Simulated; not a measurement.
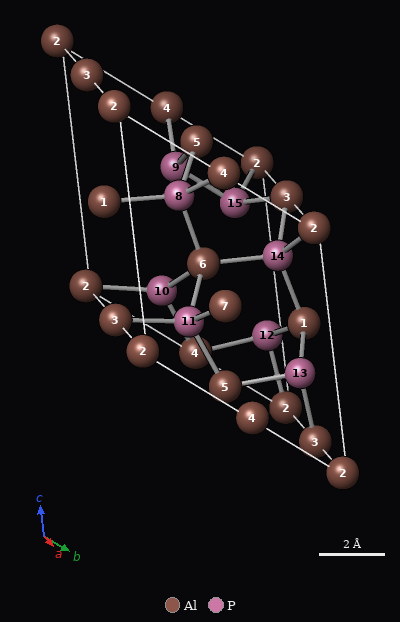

Figure 1. The input geometry (ball-and-stick view of the reduced cell, seen slightly off an axis; atoms are numbered from 1 in the order of the input). Near neighbours in the crystal (not all of them lie inside the picture): Al has 4 P at 2.34 to 2.47 Å; P has 4 Al at 2.34 to 2.40 Å; P has 3 Al at 2.37 to 2.39 Å and 1 P at 2.28 Å; P has 3 Al at 2.37 to 2.47 Å.

**Single-point calculation of Al₇P₈**

System: Al₇P₈ (15 atoms in the cell).
Method: DFT, PBE, plane waves, PAW, no spin polarisation.

The structure was built on a prototype by a generator; it need not be a known phase. Figures and captions count atoms from 1; the log counts them from 0 in places.

## Input file
```yaml
crystal:
  lattice:
    - [5.638393, -5.394613, -0.041896]
    - [5.638052, 0.041565, 5.394335]
    - [-0.000462, -5.35097, 5.351033]
  atoms:
    - { symbol: Al, position: [0.99706328, 0.4976499326, 0.001300626] }
    - { symbol: Al, position: [0.9790072021, 0.0281458645, 0.9850996657] }
    - { symbol: Al, position: [0.9790488475, 0.0280392111, 0.5054821908] }
    - { symbol: Al, position: [0.5276046092, 0.4797722402, 0.9849044542] }
    - { symbol: Al, position: [0.5275615986, 0.4798070128, 0.5054719318] }
    - { symbol: Al, position: [0.4932713304, 0.9939496134, 0.0050555023] }
    - { symbol: Al, position: [0.4604310075, 0.9617808173, 0.5376655735] }
    - { symbol: P, position: [0.3718617412, 0.3660045596, 0.879992112] }
    - { symbol: P, position: [0.4969218234, 0.2941922366, 0.3533502438] }
    - { symbol: P, position: [0.3530797701, 0.8538330856, 0.909214163] }
    - { symbol: P, position: [0.3530813679, 0.8538105383, 0.3814943578] }
    - { symbol: P, position: [0.8947053661, 0.3952512374, 0.8153152403] }
    - { symbol: P, position: [0.8947082893, 0.3951953502, 0.3925053316] }
    - { symbol: P, position: [0.8653104178, 0.8724533065, 0.8800372473] }
    - { symbol: P, position: [0.7933670858, 0.9973404246, 0.3535277737] }
basis:
  ecutwfc: 420
kpoints:
  mp_grid: { grid: [6, 6, 6] }
hamiltonian:
  xc: pbe
scf:
  occupations: { method: tetrahedron }
output:
  forces: true
  eigenvalues: true
  stress: true
```

Machine: 4 threads of Intel Xeon @ 2.50GHz (Skylake/Cascade Lake), 32 GiB of memory available, shared host.

Run as:
```bash
dft run input.yaml --threads 4 --pin off --max-ram 9216MiB --backend cpu --events-out ev --progress --plain --runs-dir out
```

## Output
```
Warning: output.forces, output.stress, relax.cell or npt_langevin: where a Kohn–Sham band that disperses or a degenerate level is filled in part under the method tetrahedron, the forces or the stress that this run publishes need not agree with its energy (scf.occupations.method in the input reference, under Limitations); prefer a smearing scheme for the forces or the stress
Engine: dft, x86_64-unknown-linux-gnu
Pseudopotentials: kind: paw
Pseudopotential: Al, paw, valence charge 3, recommended cutoff 420 eV (normal), Al.paw
Pseudopotential: P, paw, valence charge 5, recommended cutoff 420 eV (normal), P.paw
Functional definition: PBE
  parameter kappa = 0.804
  parameter beta = 0.06672455060314922
  exchange = pbe_x(kappa = kappa, mu = beta*pi^2/3)
  correlation = pbe_c(beta = beta)
Crystal: 15 atoms, lattice volume = 328.036 Å³
Basis set: ecut = 420 eV, 6379 PW (Γ), exchange–correlation on 108×108×108 points (8 copies of the dense FFT grid, shifted against one another)
Bands: 46, of which v1, the nominal top of the filled ones, is band 31 counted from 1 (30 counted from 0)
Symmetry: 1 space group operations
Space group: P1 (ITA 1), of the structure as read, at distance tolerance 6.9e-5 Å
k-points: 112 of 216 (time reversal used)
Non-local potential: Al, projectors of the file, l = 0: 2, l = 1: 2, l = 2: 1
Non-local potential: P, projectors of the file, l = 0: 2, l = 1: 2, l = 2: 2
PAW form: soft (Blöchl's): semilocal exchange-correlation on the pseudo side does not see the compensation charge
PAW one-centre angular grid: Al, 110 points (default); XC on 64 Gauss nodes
PAW one-centre angular grid: P, 110 points (default); XC on 64 Gauss nodes
Initial density: superposition of atomic densities (neutral atoms: chi_scale 0, normalization atom), corrected by the library's trained network
Initial wavefunctions: pseudopotential atomic-orbital guess
Functional: x = pbe(κ = 0.804, μ = 0.2195149727645171), c = pbe(β = 0.06672455060314922)
SCF iter   1: F=—  HF=-9814.394881 eV  |F-HF|=—  |Δ(HF+E_count)|=         —  Δρ=4.50e-3  dr2=2.46e-1  ethr=1.77e-3  ⟨swp⟩=9.4  Hψ=31312  notcnv=0  defer=277
preconditioner: auto → Kerker (q_TF=auto, 2.061 Å⁻¹)  [metal: no gap  n_scr=58 (ndim 8)  ℏωp=16.0 eV  f_vac=0.007]
SCF iter   2: F=—  HF=-9814.353528 eV  |F-HF|=—  |Δ(HF+E_count)|=   4.14e-2  Δρ=2.69e-3  dr2=1.11e-1  ethr=4.03e-4  ⟨swp⟩=2.0  Hψ=6687  notcnv=0  defer=802
SCF iter   3: F=—  HF=-9814.322718 eV  |F-HF|=—  |Δ(HF+E_count)|=   3.08e-2  Δρ=9.09e-4  dr2=8.26e-3  ethr=1.81e-4  ⟨swp⟩=3.2  Hψ=7193  notcnv=0  defer=936
SCF iter   4: F=—  HF=-9814.321198 eV  |F-HF|=—  |Δ(HF+E_count)|=   1.52e-3  Δρ=3.21e-4  dr2=2.27e-3  ethr=1.35e-5  ⟨swp⟩=3.4  Hψ=8514  notcnv=0  defer=963
SCF iter   5: F=—  HF=-9814.320825 eV  |F-HF|=—  |Δ(HF+E_count)|=   3.74e-4  Δρ=1.30e-4  dr2=1.64e-4  ethr=3.72e-6  ⟨swp⟩=3.2  Hψ=8009  notcnv=0  defer=963
SCF iter   6: F=—  HF=-9814.320882 eV  |F-HF|=—  |Δ(HF+E_count)|=   5.75e-5  Δρ=4.16e-5  dr2=1.90e-5  ethr=2.69e-7  ⟨swp⟩=3.5  Hψ=8631  notcnv=0  defer=963
SCF iter   7: F=—  HF=-9814.320923 eV  |F-HF|=—  |Δ(HF+E_count)|=   4.11e-5  Δρ=1.44e-5  dr2=2.94e-6  ethr=3.12e-8  ⟨swp⟩=3.3  Hψ=9035  notcnv=0  defer=963
SCF iter   8: F=—  HF=-9814.320924 eV  |F-HF|=—  |Δ(HF+E_count)|=   1.11e-6  Δρ=6.33e-6  dr2=5.03e-7  ethr=4.82e-9  ⟨swp⟩=3.8  Hψ=8326  notcnv=0  defer=963
SCF iter   9: F=-9814.320925 eV  HF=-9814.320925 eV  |F-HF|=4.75e-9  |Δ(HF+E_count)|=   2.04e-7  Δρ=2.76e-6  dr2=8.60e-8  ethr=1.64e-10  ⟨swp⟩=12.8  Hψ=28762  notcnv=0
SCF 1 converged in 9 iterations: F = -9814.320925 eV  dr2 = 8.60e-8
  greatest PAW one-centre occupation: 0.798 electrons in one spin orbital (limit 2), on the P atom at site 12 (counted from 0), in its partial waves of l = 0
SCF converged after 9 iterations
Stability not checked: this state was not tested for a lower state beside it, because cold or Methfessel-Paxton smearing, or corrected tetrahedra, fill the levels in a way that the test cannot read (fill_not_monotonic; see scf.lower_state_search)
Free energy (F): -9814.320925 eV
Harris-Foulkes:  -9814.320925 eV  (|F-HF|=4.75e-9)
Internal energy: -9814.320925 eV  (E = F + TS)
E sigma→0 (E₀):  -9814.320925 eV
Fermi energy:    4.550348 eV
--- Per-component energies (eV) ---
  E_band       = -3.280122
  E_kinetic    = 718.028964
  E_local      = -778.564967  (includes V_loc(G=0)·N_el)
  E_nonlocal   = 345.130649
  E_hartree    = 241.828107
  E_xc         = -767.484398
  E_vxc        = -684.866349  (∫ρ·V_xc dr)
  E_paw        = -7827.151799  (= ΣΔE_a)
  E_vpaw       = -86.662640  (= ΣTr[D̂ρ^β])
  E_aug_tail   = 0.000010  (compensation charges beyond the density's cutoff)
  E_ewald      = -1746.107490
  E_smearing   = -0.000000  (= −TS)
  E_closure    = -0.000000  (closes the sum)
  Σ components = -9814.320925   (vs F -9814.320925, Δ=0.00e0)
--- Forces (eV/Å), atoms counted from 1 ---
  atom   1  Al     0.07383694    -0.00842250     0.00808766
  atom   2  Al    -0.02242754    -0.02157974    -0.00415819
  atom   3  Al    -0.02009508    -0.00374056    -0.01556590
  atom   4  Al    -0.02314017     0.00357778     0.02223664
  atom   5  Al    -0.02192455     0.01684883     0.00286013
  atom   6  Al    -0.00602386    -0.00618089     0.00608049
  atom   7  Al    -0.01238803    -0.00250420    -0.00231257
  atom   8  P     -0.00889036     0.00840787     0.00311078
  atom   9  P     -0.00052581    -0.04776523    -0.04972149
  atom  10  P      0.00313938     0.00987262    -0.00931560
  atom  11  P      0.00892122    -0.00487157     0.00574316
  atom  12  P      0.01829285     0.01810942    -0.01788694
  atom  13  P      0.01951563    -0.00983823     0.00991893
  atom  14  P     -0.00857820    -0.00286309    -0.00820778
  atom  15  P      0.00034320     0.05092189     0.04916017
  max |Σ_I F_I| component: 5.56e-5 eV/Å
--- Stress (GPa, compression-positive) ---
        0.134323      -0.000219       0.001169
       -0.000219      -0.121764       0.023797
        0.001169       0.023797      -0.122349
  P = ⅓ Tr σ = -0.0366 GPa (-0.366 kbar)
--- Band table (eV; the first three rows and the last of 112) ---
  k-point 0: bands = ["-7.4797", "-6.2562", "-5.3680", "-5.3318", "-5.2054", "-4.8513", "-4.4749", "-3.8994", "-1.2393", "-1.1517", "-0.9666", "-0.9138", "-0.8687", "-0.6024", "1.2938", "1.7118", "2.2161", "2.4361", "2.4410", "2.5626", "2.8101", "3.0819", "3.2686", "3.5550", "3.8030", "3.9487", "4.0133", "4.0799", "4.1041", "4.1047", "5.1097", "5.9311", "6.2343", "6.6905", "6.7628", "6.9929", "7.1753", "7.3851", "7.4269", "7.5333", "7.7350", "7.9777", "8.8135", "8.9602", "9.0578", "9.0692"]
  k-point 1: bands = ["-7.4365", "-6.2798", "-5.4370", "-5.3277", "-5.1939", "-4.8853", "-4.5230", "-3.9495", "-1.0933", "-1.0421", "-0.8626", "-0.8154", "-0.6938", "-0.4513", "1.3965", "1.5682", "2.0086", "2.2417", "2.4392", "2.4795", "2.8273", "2.9320", "3.1136", "3.3802", "3.6010", "3.7278", "3.8163", "3.8763", "4.0423", "4.1141", "4.7765", "6.1890", "6.4822", "6.6922", "7.1039", "7.2447", "7.3936", "7.6533", "7.6541", "7.8587", "7.9894", "8.0812", "8.7899", "8.9105", "9.1030", "9.2270"]
  k-point 2: bands = ["-7.3355", "-6.3412", "-5.6148", "-5.2764", "-5.1688", "-4.9271", "-4.6268", "-4.0472", "-0.8872", "-0.7714", "-0.6506", "-0.5832", "-0.1755", "-0.0556", "1.0977", "1.5739", "1.8637", "1.9067", "2.1899", "2.3397", "2.5673", "2.6203", "2.9159", "3.0139", "3.0801", "3.4959", "3.6033", "3.6748", "3.9371", "4.0736", "4.3008", "6.6765", "6.7757", "6.9412", "7.3732", "7.5452", "7.7379", "7.8016", "7.9167", "8.3735", "8.5734", "8.6021", "9.0653", "9.1453", "9.4560", "9.5562"]
  k-point 111: bands = ["-7.2744", "-6.3832", "-5.7012", "-5.2509", "-5.1550", "-4.9339", "-4.6855", "-4.0952", "-0.7598", "-0.5735", "-0.5303", "-0.4837", "-0.0636", "0.5618", "0.8694", "1.3987", "1.6372", "1.8256", "1.8496", "2.2633", "2.4943", "2.5409", "2.7160", "2.9542", "3.0943", "3.2552", "3.4457", "3.5606", "3.9301", "4.0620", "4.1302", "6.9104", "7.0367", "7.1662", "7.3966", "7.4944", "7.5607", "7.5888", "8.0924", "8.7820", "8.8493", "9.0999", "9.4622", "9.5252", "9.7357", "9.8521"]
```

## Key numbers

```csv
quantity,value
outcome,converged
space group (tolerance 0.01 Å),Imm2 (44)
electrons treated,61
free energy,−9814.3209 eV
Fermi energy,4.550 eV
gap on the k-point mesh,none (metallic)
pressure,−0.04 GPa
largest force (length of the vector),0.075 eV/Å
wall time,42 s (CPU time 2.8 min)
peak memory,1.5 GiB
```

## Remarks

Settings chosen away from the usual ones: scf.occupations.width removed; scf.occupations.method set to tetrahedron (from gaussian); kpoints.mp_grid.grid set to [6, 6, 6] (from [5, 5, 5]). Warnings of the run: forces and stress from tetrahedron occupations may miss the slope of the energy.
